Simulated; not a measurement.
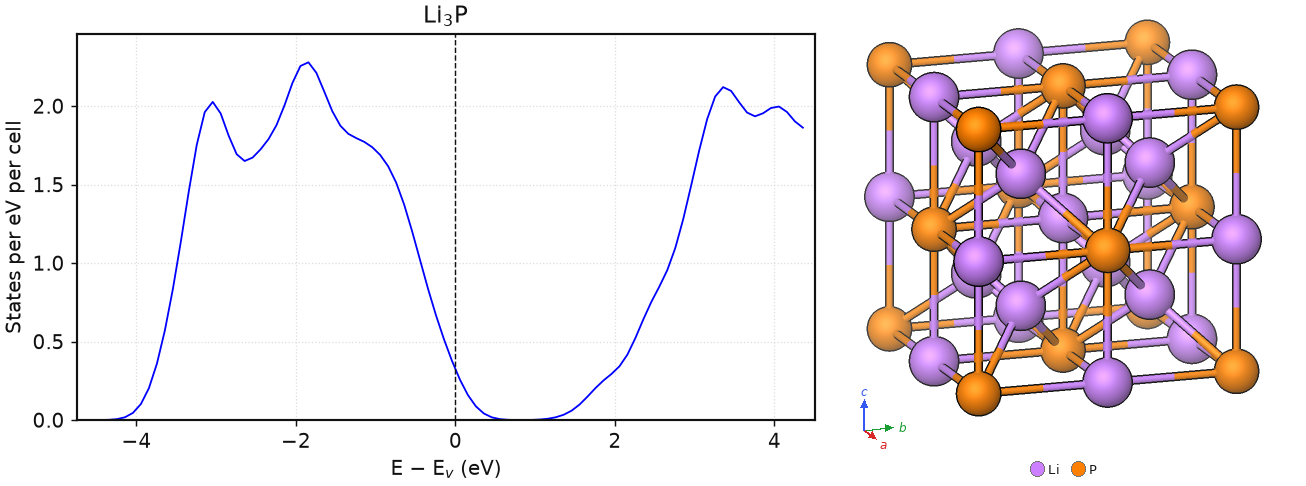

Density of states, beside the structure. Energies are counted from the top of the valence band. The DOS curve is built from the levels of the k mesh with Gaussians 0.55 eV wide, which also blur the band edges; ripples of that width can come from the mesh.

The material is Li3P, space group Fm-3m, 4 atoms in the primitive cell, relaxed with r2SCAN; cubic a = 5.931 Å.

Computed with an electronic-structure code: PBE, built-in PAW set, no spin polarisation, no spin-orbit coupling, 8×8×8 k mesh, 420 eV cutoff, Fermi-Dirac smearing of 0.02 eV.

Metal or insulator, going by the density of states?

Answer. There is a gap; over the k points computed it is 1.51 eV (indirect; the smallest direct gap on the k mesh is 3.29 eV).

LDA, GGA and most meta-GGA functionals understate gaps. The cell was built by a generator and needn't be a form met in nature.

The PBE band structure behind this (4 atoms in its input) needed 1.8 s of wall time on 2 threads of Arm Neoverse V1, with a peak memory of 0.29 GiB. The host was shared, so the time is rough. The program was a development build.
